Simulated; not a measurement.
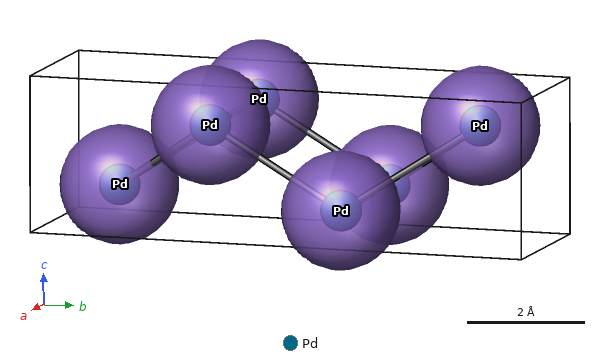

Figure 1: Pd. Isosurface of the valence charge density (pseudo) at 0.6 e/Å³ (purple), seen slightly off an axis. Sticks mark near contacts.

Space group Cmcm (the run itself found C2); set up as Pd, beta-Sn type; a generated structure, not necessarily the stable one; the program warned that a starting moment wasn't kept; spin-polarised, but the moments vanished.

Theory: DFT, RPBE, plane waves (420 eV) with PAW, scalar-relativistic.

The density is the valence pseudo-density of a PAW calculation; it isn't the true density close to the nuclei.

```yaml
crystal:
  lattice:
    - [0.40643, 0.40643, 2.65545]
    - [-6.28933, 6.28933, 0.00000]
    - [-1.89244, -1.89244, 0.58335]
  atoms:
    - { symbol: Pd, position: [0.00000, 0.63297, 0.25000] }
    - { symbol: Pd, position: [0.50000, 0.13297, 0.25000] }
    - { symbol: Pd, position: [0.00000, 0.36703, 0.75000] }
    - { symbol: Pd, position: [0.50000, 0.86703, 0.75000] }
```

Question: Which contacts does the surface bridge?

Answer: At this value the density breaks into separate islands; it holds about 85 % of the electrons treated as valence (semicore included). It bridges none of the near contacts. It is pinched off along the shortest Pd–Pd (2.72 Å) and Pd–Pd (2.84 Å) contacts. On the grid the lowest density along these lines, outside the cores, is 0.31 e/Å³ (Pd–Pd, 2.72 Å) and 0.26 e/Å³ (Pd–Pd, 2.84 Å).

Question: Does the calculation give a band gap?

Answer: It is gapless in this calculation (a metal or semimetal).

The run behind this (2 atoms in its input) needed 3.9 min on 2 threads of Arm Neoverse V2, with a peak memory of 2.5 GiB. Launch command: `dft run input.yaml --threads 2 --pin off --max-ram 5120MiB --backend cpu --events-out ev --progress --plain --runs-dir out`. The host was shared with other jobs. The program was a development build.
